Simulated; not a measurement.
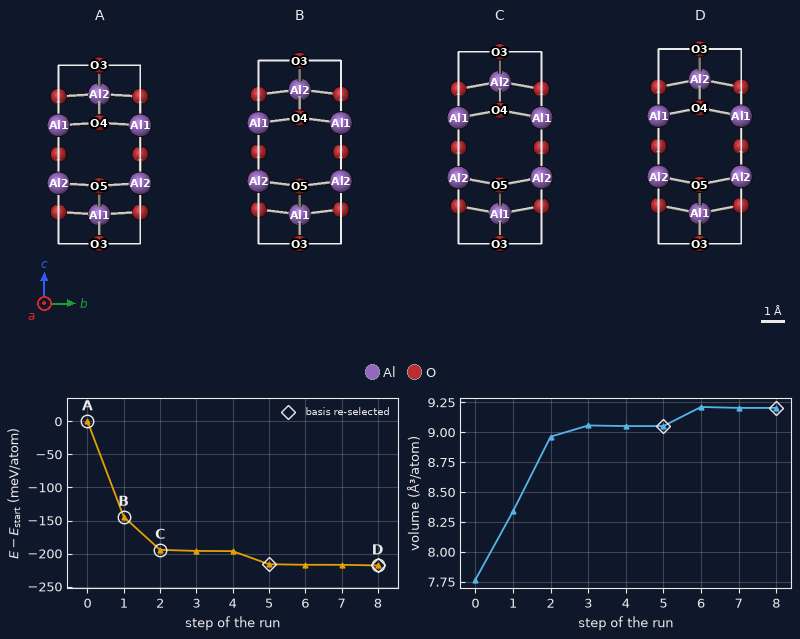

Frames of a relaxation of crystalline Al2O3 (a generated structure, set up in Immm) (coarse preliminary run), marked on the history of the run. The picture is a ball-and-stick view of the conventional cell (2 times the calculation's cell), seen along the a axis. Lengths and directions refer to the drawn axes.

Theory: DFT PBE, scalar-relativistic, plane waves, PAW. Settings: plane-wave cutoff 420 eV; k-point mesh 8 × 8 × 8; occupations gaussian; smearing width 0.1 eV; no spin polarisation; cell and atoms relaxed; force threshold 0.04 eV/Å; at most 70 steps.

What happens along the run?

The energy falls by 218 meV per atom in 6 accepted moves (8 points after the start). The largest force component goes from 1.3 to 0.016 eV/Å. Pressure: 39.36 GPa at the start and 0.13 GPa at the end. The SCF was repeated twice at an unchanged geometry on a basis and grid sized afresh for the cell, which shifted the energy by 19.8 meV per atom at most. The largest moves relative to the cell, 0.18 Å, are those of O4 and O5. O4 goes along +c. By element the largest moves are O 0.18 Å, Al 0.06 Å. The volume changes by +18.5 %, with a 2.599 → 2.799 Å (+7.7 %), b 3.701 → 3.736 Å (+0.9 %), c 8.075 → 8.803 Å (+9.0 %). Near-neighbour distances that change, for instance: Al1–O3 1.846 → 1.957 Å, Al1–O5 1.839 → 1.913 Å, Al1–O4 1.854 → 1.903 Å. Among the angles between lasting bonds that change: O4–Al1–O4 173.0° → 158.1°, Al2–O5–Al2 173.0° → 158.1°, O3–Al1–O4 92.5° → 97.6°. The space group stays Immm (No. 71). Energy changes below include the shifts from bases selected anew. From step 0 to 1: O atoms move most (0.08 Å), volume +7.4 %, energy −144 meV per atom. From step 1 to 2: O atoms move most (0.07 Å), volume +7.5 %, energy −49.9 meV per atom. From step 2 to 8: volume +2.7 %, energy −23.6 meV per atom.

| step | E − E(0), meV/atom | largest force component, eV/Å | pressure, GPa | volume, Å³/atom | note |
| --- | --- | --- | --- | --- | --- |
| 0 | 0.00 | 1.3448 | 39.36 | 7.767 |  |
| 1 | -144.46 | 0.4187 | 19.69 | 8.339 |  |
| 2 | -194.33 | 0.0898 | 2.96 | 8.963 |  |
| 3 | -195.96 | 0.0864 | 0.35 | 9.058 |  |
| 4 | -196.25 | 0.0260 | 0.03 | 9.053 |  |
| 5 | -216.06 | 0.0127 | 3.12 | 9.053 | same geometry, new basis |
| 6 | -216.91 | 0.0613 | -0.15 | 9.212 |  |
| 7 | -216.99 | 0.0162 | 0.09 | 9.204 |  |
| 8 | -217.88 | 0.0161 | 0.13 | 9.204 | same geometry, new basis |

The PBE cell relaxation behind this (5 atoms in its input) needed 25 s of wall time on one thread of Intel Xeon Platinum 8488C (Sapphire Rapids), with a peak memory of 0.43 GiB. Command: `dft run input.yaml --threads 1 --pin off --max-ram 2560MiB --backend cpu --events-out ev --progress --plain --runs-dir out`. The host was shared with other jobs. The program was a development build.
